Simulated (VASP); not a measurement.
# Run report: GeSi₂, geometry relaxation (part 2 of 4)

GeSi₂ (R-3m, 3 atoms in the cell); Kohn-Sham DFT of a periodic cell, PBE, VASP PAW PBE potentials, recommended, no spin polarisation (VASP 6.6.1); cutoff 520 eV, 8×8×8 k-mesh, Gaussian smearing of 0.15 eV. The structure was made by swapping elements on the sites of another compound; it need not be a known phase.

Geometry of the input (Å; fractional positions):
```
1.5258  0.8809  5.6037
-1.5258  0.8809  5.6037
0.0000  -1.7618  5.6037
Si 0.2500  0.2500  0.2500
Si 0.7500  0.7500  0.7500
Ge 0.0000  0.0000  0.0000
```

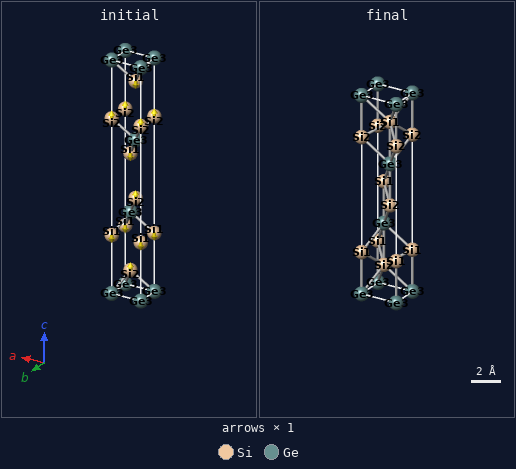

**Figure 1.** Before (left) and after (right) the relaxation, at one scale (ball-and-stick view of the cell 3 times as large as that of the calculation, set on its symmetry axes, seen at an oblique angle). The yellow arrows give the displacements (without the part carried along by the change of the cell), at true length. The largest moves relative to the cell, 0.57 Å, are those of Si1 and Si2. Ge stays in place. The drawn cell changes as follows: a = b 3.052 → 3.631 Å (+19.0 %), c 16.811 → 14.294 Å (−15.0 %); the volume changes by +20.4 %. Among the contacts that change: Si1–Ge3 4.203 → 3.004 Å, Si1–Si2 3.310 → 2.438 Å. New near contacts form: Si1–Si2 (3.31 → 2.44 Å). Among the angles that change: Si1–Ge3–Si1 85.4° → 83.1°, Si1–Ge3–Si2 94.6° → 96.9°, Ge3–Si2–Ge3 85.4° → 83.1°. The space group stays R-3m (No. 166). The energy falls by 3.261 eV per cell of the calculation in 21 geometry steps. The largest force component goes from 4.7 to 0.053 eV/Å. (Atoms are counted from 1 in the order of the input.)

Parts of OUTCAR
```
SYSTEM = Si2Ge
   PREC = Normal
   ENCUT = 520
   EDIFF = 1E-4
   ISMEAR = 0
   LREAL = .False.
   LASPH = .True.
   NELM = 60
   ISIF = 3
   GGA = PE
   IBRION = 2
   NSW = 24
   EDIFFG = -0.08

 ion  position               nearest neighbor table
   1  0.250  0.250  0.250-   3 2.25   3 2.25   3 2.25
   2  0.750  0.750  0.750-   3 2.25   3 2.25   3 2.25
   3  0.000  0.000  0.000-   2 2.25   2 2.25   1 2.25   1 2.25   2 2.25   1 2.25

  LATTYP: Found a trigonal (rhomboedric) cell.
 ALAT       =     5.8740940990
 COS(alpha) =     0.8650656432

  Lattice vectors:

 A1 = (   1.5257633300,   0.8808998700,   5.6036633700)
 A2 = (  -1.5257633300,   0.8808998700,   5.6036633700)
 A3 = (   0.0000000000,  -1.7617997400,   5.6036633700)

Analysis of symmetry for initial positions (statically):
=====================================================================
 Subroutine PRICEL returns:
 Original cell was already a primitive cell.

 Routine SETGRP: Setting up the symmetry group for a
 trigonal (rhombohedral) supercell.

 Subroutine GETGRP returns: Found 12 space group operations
 (whereof 12 operations were pure point group operations)
 out of a pool of 12 trial point group operations.

The static configuration has the point symmetry D_3d.

Analysis of symmetry for dynamics (positions and initial velocities):
=====================================================================
 Subroutine PRICEL returns:
 Original cell was already a primitive cell.

 Routine SETGRP: Setting up the symmetry group for a
 trigonal (rhombohedral) supercell.

 Subroutine GETGRP returns: Found 12 space group operations
 (whereof 12 operations were pure point group operations)
 out of a pool of 12 trial point group operations.

The dynamic configuration has the point symmetry D_3d.

 Subroutine INISYM returns: Found 12 space group operations
 (whereof 12 operations are pure point group operations),
 and found     1 'primitive' translations

----------------------------------------------------------------------------------------

                                     Primitive cell

  volume of cell :      45.1894

  direct lattice vectors                    reciprocal lattice vectors
     1.525763330  0.880899870  5.603663370     0.327704822  0.189200467  0.059484896
    -1.525763330  0.880899870  5.603663370    -0.327704822  0.189200467  0.059484896
     0.000000000 -1.761799740  5.603663370     0.000000000 -0.378400934  0.059484896

  length of vectors
     5.874094099  5.874094099  5.874094099     0.383047934  0.383047934  0.383047934

  position of ions in fractional coordinates (direct lattice)
     0.250000000  0.250000000  0.250000000
     0.750000000  0.750000000  0.750000000
     0.000000000  0.000000000  0.000000000

  ion indices of the primitive-cell ions
   primitive index   ion index
                 1           1
                 2           2
                 3           3

----------------------------------------------------------------------------------------

 KPOINTS: regular mesh

Automatic generation of k-mesh.
 Grid dimensions read from file:
 generate k-points for:    8    8    8

 Generating k-lattice:

  Cartesian coordinates                     Fractional coordinates (reciprocal lattice)
     0.040963103  0.023650058  0.007435612     0.125000000  0.000000000 -0.000000000
    -0.040963103  0.023650058  0.007435612     0.000000000  0.125000000 -0.000000000
     0.000000000 -0.047300117  0.007435612    -0.000000000 -0.000000000  0.125000000

  Length of vectors
     0.047880992  0.047880992  0.047880992

  Shift w.r.t. Gamma in fractional coordinates (k-lattice)
     0.000000000  0.000000000  0.000000000

 Subroutine IBZKPT returns following result:
 ===========================================

 Found     65 irreducible k-points:

 Following reciprocal coordinates:
            Coordinates               Weight
  0.000000  0.000000  0.000000      1.000000
  0.125000  0.000000  0.000000      6.000000
  0.250000  0.000000  0.000000      6.000000
  0.375000  0.000000  0.000000      6.000000
  0.500000  0.000000  0.000000      3.000000
  0.125000  0.125000  0.000000      6.000000
  0.250000  0.125000  0.000000     12.000000
  0.375000  0.125000  0.000000     12.000000
  0.500000  0.125000 -0.000000     12.000000
 -0.375000  0.125000 -0.000000     12.000000
 -0.250000  0.125000  0.000000     12.000000
 -0.125000  0.125000  0.000000      6.000000
  0.250000  0.250000  0.000000      6.000000
  0.375000  0.250000 -0.000000     12.000000
  0.500000  0.250000  0.000000     12.000000
 -0.375000  0.250000  0.000000     12.000000
 -0.250000  0.250000  0.000000      6.000000
  0.375000  0.375000  0.000000      6.000000
  0.500000  0.375000  0.000000     12.000000
 -0.375000  0.375000  0.000000      6.000000
  0.500000  0.500000  0.000000      3.000000
  0.125000  0.125000  0.125000      2.000000
  0.250000  0.125000  0.125000      6.000000
  0.375000  0.125000  0.125000      6.000000
 [... further k-points ...]
   k-points           NKPTS =     65   k-points in BZ     NKDIM =     65   number of bands    NBANDS=     15
   number of dos      NEDOS =    301   number of ions     NIONS =      3
   total plane-waves  NPLWV =  46656
   dimension x,y,z NGX =    36 NGY =   36 NGZ =   36
   dimension x,y,z NGXF=    72 NGYF=   72 NGZF=   72
   ions per type =               2   1
   NGX,Y,Z   is equivalent  to a cutoff of  10.19, 10.19, 10.19 a.u.
   NGXF,Y,Z  is equivalent  to a cutoff of  20.38, 20.38, 20.38 a.u.
 SYSTEM =  Si2Ge
   PREC   = normal    normal or accurate (medium, high low for compatibility)
   ISTART =      0    job   : 0-new  1-cont  2-samecut
   ICHARG =      2    charge: 1-file 2-atom 10-const
   ISPIN  =      1    spin polarized calculation?
   LNONCOLLINEAR =      F non collinear calculations
   LSORBIT =      F    spin-orbit coupling
   LASPH  =      T    aspherical Exc in radial PAW
   ENCUT  =  520.0 eV  38.22 Ry    6.18 a.u.  10.92 10.92 10.92*2*pi/ulx,y,z
   NELM   =     60;   NELMIN=  2; NELMDL= -5     # of ELM steps
   EDIFF  = 0.1E-03   stopping-criterion for ELM
   LREAL  =      F    real-space projection
   EDIFFG = -.8E-01   stopping-criterion for IOM
   NSW    =     24    number of steps for IOM
   IBRION =      2    ionic relax: 0-MD 1-quasi-New 2-CG
   NFREE  =      1    steps in history (QN), initial steepest desc. (CG)
   ISIF   =      3    stress and relaxation
   ISYM   =      2    0-nonsym 1-usesym 2-fastsym
   POTIM  = 0.5000    time-step for ionic-motion
   TEBEG  =    0.0;   TEEND  =   0.0 temperature during run
   PSTRESS=    0.0 pullay stress
   NELECT =      22.0000    total number of electrons
   NUPDOWN=      -1.0000    fix difference up-down
   EMIN   =  10.00;   EMAX   =-10.00  energy-range for DOS
   EFERMI =   0.00;   METHOD = LEGACY
   ISMEAR =     0;   SIGMA  =   0.15  broadening in eV -4-tet -1-fermi 0-gaus
   EFERMI_NEDOS =   21; number of points for ismear=-14 and -15
   IALGO  =     68    algorithm
   IMIX   =      4    mixing-type and parameters
     AMIX     =   0.40;   BMIX     =  1.00
     AMIX_MAG =   1.60;   BMIX_MAG =  1.00
  volume/ion in A,a.u.               =      15.06       101.65
  Fermi-wavevector in a.u.,A,eV,Ry     =   1.287864  2.433710 22.566542  1.658594
  Thomas-Fermi vector in A             =   2.419853
   LORBIT       =      0    0 simple, 1 ext, 2 COOP (PROOUT), +10 PAW based schemes
   GGA     = PE    functional components
   LHFCALC =     F    Hartree Fock is set to
   AEXX    =    0.0000 exact exchange contribution
   IVDW    =     0    specifies the selected vdW correction
   LEPSILON=     F    determine dielectric tensor
   LRPA    =     F    only Hartree local field effects (RPA)
 conjugate gradient relaxation of ions
 non-spin polarized calculation
 RMM-DIIS sequential band-by-band and
 Gauss-broadening in eV      SIGMA  =   0.15
  energy-cutoff  :      520.00
  volume of cell :       45.19
 maximum number of plane-waves:      1233
   NGX = 21   NGY = 21   NGZ = 21

--------------------------------------- Ionic step        1  -------------------------------------------

 number of electron      21.9999984 magnetization

 Free energy of the ion-electron system (eV)
  ---------------------------------------------------
  ext. energy  EPLUGINS =         0.00000000
  ---------------------------------------------------
  free energy    TOTEN  =       -11.02705621 eV

  energy without entropy =      -11.01260782  energy(sigma->0) =      -11.01983202

------------------------ aborting loop because EDIFF is reached ----------------------------------------

  FORCE on cell =-STRESS in cart. coord.  units (eV):
  Direction    XX          YY          ZZ          XY          YZ          ZX
  --------------------------------------------------------------------------------------
  -------------------------------------------------------------------------------------
  Total       13.1701407     13.1701407     10.3649608      0.0000000      0.0000000      0.0000000
  in kB      466.9431296    466.9431304    367.4863715      0.0000000      0.0000000      0.0000000
  external PRESSURE =     433.7908772 kB  Pullay stress =       0.0000000 kB

 VOLUME and BASIS-vectors are now :
 -----------------------------------------------------------------------------
  energy-cutoff  :      520.00
  volume of cell :       45.19
      direct lattice vectors                 reciprocal lattice vectors
     1.525763330  0.880899870  5.603663370     0.327704822  0.189200467  0.059484896
    -1.525763330  0.880899870  5.603663370    -0.327704822  0.189200467  0.059484896
     0.000000000 -1.761799740  5.603663370     0.000000000 -0.378400934  0.059484896

 POSITION                                       TOTAL-FORCE (eV/Angst)
 -----------------------------------------------------------------------------------
      0.00000      0.00000      4.20275         0.000000      0.000000     -4.748533
      0.00000      0.00000     12.60824         0.000000     -0.000000      4.748533
      0.00000      0.00000      0.00000        -0.000000     -0.000000     -0.000000
 -----------------------------------------------------------------------------------
    total drift:                                0.000000      0.000000      0.000000

  FREE ENERGIE OF THE ION-ELECTRON SYSTEM (eV)
  ---------------------------------------------------
  free  energy   TOTEN  =       -11.0270562147 eV

  energy  without entropy=      -11.0126078220  energy(sigma->0) =      -11.01983202

--------------------------------------- Ionic step        2  -------------------------------------------

 number of electron      21.9999976 magnetization

 E-fermi :   3.7741     XC(G=0):  -9.1418     alpha+bet : -9.2419

 val. band max:        3.7582385680   @ k =  -0.3750   0.5000   0.2500
 cond. band min:       3.7781502414   @ k =   0.5000   0.5000   0.1250
 fundamental gap:      0.0199116733
 Fermi energy:         3.7741272158

 k-point     1 :       0.0000    0.0000    0.0000
  band No.  band energies     occupation
      1     -20.5970      2.00000
      2     -20.5970      2.00000
      3     -20.5766      2.00000
      4     -20.5766      2.00000
      5     -20.5717      2.00000
      6      -6.9926      2.00000
      7      -3.7727      2.00000
      8      -2.4550      2.00000
      9       5.1535      0.00000
     10       5.7657      0.00000
     11       5.7659      0.00000
     12       7.4170      0.00000
     13       7.4197      0.00000
     14       8.3409      0.00000
     15      11.7937      0.00000

 k-point     2 :       0.1250    0.0000    0.0000
  band No.  band energies     occupation
      1     -20.5973      2.00000
      2     -20.5954      2.00000
      3     -20.5774      2.00000
      4     -20.5767      2.00000
      5     -20.5708      2.00000
      6      -6.7855      2.00000
      7      -3.6281      2.00000
      8      -2.2522      2.00000
      9       3.7137      1.43121
     10       4.6133      0.00000
     11       5.1918      0.00000
     12       5.6366      0.00000
     13       7.0504      0.00000
     14       7.9225      0.00000
     15       9.5038      0.00000

 k-point     3 :       0.2500    0.0000    0.0000
  band No.  band energies     occupation
      1     -20.5982      2.00000
      2     -20.5917      2.00000
      3     -20.5795      2.00000
      4     -20.5768      2.00000
      5     -20.5684      2.00000
      6      -6.1751      2.00000
      7      -3.2024      2.00000
      8      -1.7976      2.00000
      9       1.6626      2.00000
     10       2.9867      2.00000
     11       4.4038      0.00000
     12       5.1740      0.00000
     13       6.3769      0.00000
     14       7.3925      0.00000
     15       8.2487      0.00000

 k-point     4 :       0.3750    0.0000    0.0000
  band No.  band energies     occupation
      1     -20.5993      2.00000
      2     -20.5883      2.00000
      3     -20.5815      2.00000
      4     -20.5767      2.00000
      5     -20.5660      2.00000
      6      -5.2205      2.00000
      7      -2.6652      2.00000
      8      -1.8823      2.00000
      9       0.7091      2.00000
     10       1.6438      2.00000
     11       3.8706      0.36297
     12       3.9649      0.07203
     13       5.6250      0.00000
     14       6.4868      0.00000
     15       7.0731      0.00000

 k-point     5 :       0.5000    0.0000    0.0000
  band No.  band energies     occupation
      1     -20.5997      2.00000
      2     -20.5870      2.00000
      3     -20.5823      2.00000
      4     -20.5765      2.00000
      5     -20.5649      2.00000
      6      -4.4156      2.00000
      7      -3.0335      2.00000
      8      -1.8706      2.00000
      9       0.3096      2.00000
     10       2.1300      2.00000
     11       2.5175      2.00000
     12       3.6860      1.59407
     13       6.1630      0.00000
     14       6.6296      0.00000
     15       6.8748      0.00000

 [... the levels of 18 k-points are left out ...]

 k-point    24 :       0.3750    0.1250    0.1250
  band No.  band energies     occupation
      1     -20.5982      2.00000
      2     -20.5917      2.00000
      3     -20.5795      2.00000
      4     -20.5768      2.00000
      5     -20.5685      2.00000
      6      -6.1128      2.00000
      7      -3.6231      2.00000
      8      -1.2786      2.00000
      9       1.7166      2.00000
     10       3.3873      1.99974
     11       4.3018      0.00000
     12       4.4073      0.00000
     13       5.8477      0.00000
     14       7.3556      0.00000
     15       9.0460      0.00000

 [... further k-points ...]

------------------------ aborting loop because EDIFF is reached ----------------------------------------

  FORCE on cell =-STRESS in cart. coord.  units (eV):
  Direction    XX          YY          ZZ          XY          YZ          ZX
  --------------------------------------------------------------------------------------
  -------------------------------------------------------------------------------------
  Total       -5.6026572     -5.6026572     -8.1383837      0.0000000      0.0000000      0.0000000
  in kB     -115.9481343   -115.9481346   -168.4255132      0.0000000      0.0000000      0.0000000
  external PRESSURE =    -133.4405940 kB  Pullay stress =       0.0000000 kB

 VOLUME and BASIS-vectors are now :
 -----------------------------------------------------------------------------
  energy-cutoff  :      520.00
  volume of cell :       77.42
      direct lattice vectors                 reciprocal lattice vectors
     1.848900953  1.067463464  6.537669310     0.270430928  0.156133369  0.050986570
    -1.848900953  1.067463464  6.537669310    -0.270430928  0.156133369  0.050986570
     0.000000000 -2.134926928  6.537669310     0.000000000 -0.312266738  0.050986570

 POSITION                                       TOTAL-FORCE (eV/Angst)
 -----------------------------------------------------------------------------------
      0.00000      0.00000      4.63599        -0.000000     -0.000000      0.372140
      0.00000      0.00000     14.97702        -0.000000      0.000000     -0.372140
      0.00000      0.00000     19.61301         0.000000      0.000000      0.000000
 -----------------------------------------------------------------------------------
    total drift:                                0.000000     -0.000000      0.000000
```

The PBE cell relaxation behind this (3 atoms in its input) needed 9.7 min of wall time on one MPI rank of Intel Xeon Platinum 8559C (Emerald Rapids). Launch command: `mpirun -np 1 vasp_std > vasp.out`. The host was shared with other jobs.
